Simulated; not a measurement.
System: Si3N4, space group P-43m (No. 215), 7 atoms in the cell; unstrained, cubic a = 4.131 Å. The cell is strained along x and y by the value listed, with the other lengths fixed. The atoms keep their fractional positions. Points keep the names of the unstrained cell; those that the strain makes unlike carry their directions on the cubic axes x, y, z. Level of theory: PBE, built-in PAW, no spin polarisation, no spin-orbit coupling, 6×6×6 k mesh, 420 eV cutoff, Fermi-Dirac smearing of 0.05 eV.

At 0 % the lowest conduction levels at the points plotted lie 2.73 eV (Γ), 4.87 eV (X [001]) and 4.87 eV (X [100]/[010]) above the valence top at R.

**How does each level move from −2 % to +1 %?**

Γ goes from 2.68 through a maximum of 2.73 eV near 0 % to 2.62 eV, X [001] falls by 0.19 eV and X [100]/[010] falls by 0.33 eV. Unstrained, the X points are equivalent. At −2 % the lowest conduction level is 4.94 eV at X [001] and 5.04 eV at X [100]/[010] above the valence top, a splitting of 0.11 eV, or 54 meV for each 1 % of strain on average. The lowest is the one at Γ, over the whole range, so among these points the gap stays indirect.

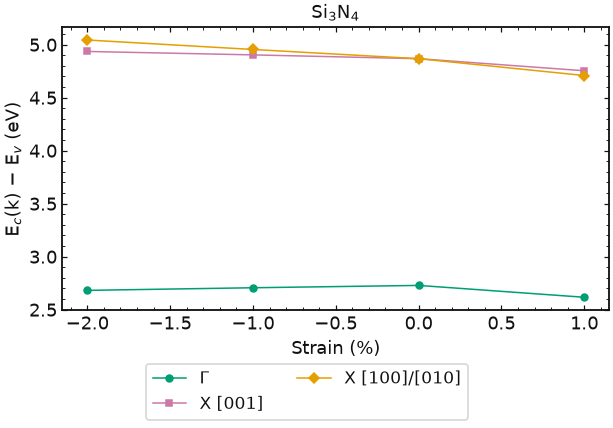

Lowest conduction level at each named k point, counted from the valence-band top at R.

| strain | Γ (eV) | X [001] (eV) | X [100]/[010] (eV) |
| --- | --- | --- | --- |
| −2 % | 2.68 | 4.94 | 5.04 |
| −1 % | 2.71 | 4.90 | 4.95 |
| 0 % | 2.73 | 4.87 | 4.87 |
| +1 % | 2.62 | 4.75 | 4.71 |

The strain splits the threefold valence top at R, and levels count from its highest part. LDA, GGA and most meta-GGA functionals understate gaps. The cell was built by a generator and needn't be a form met in nature.

Timing: 4 timed runs behind this (PBE band structure; inputs of 7 atoms) took 2.8 to 6.6 s of wall time each, on 4 threads of Arm Neoverse V2. Launch command: `dft run input.yaml --threads 4 --pin off --max-ram 11264MiB --backend cpu --events-out ev --progress --plain --runs-dir out`. The hosts were shared with other jobs. The program was a development build.
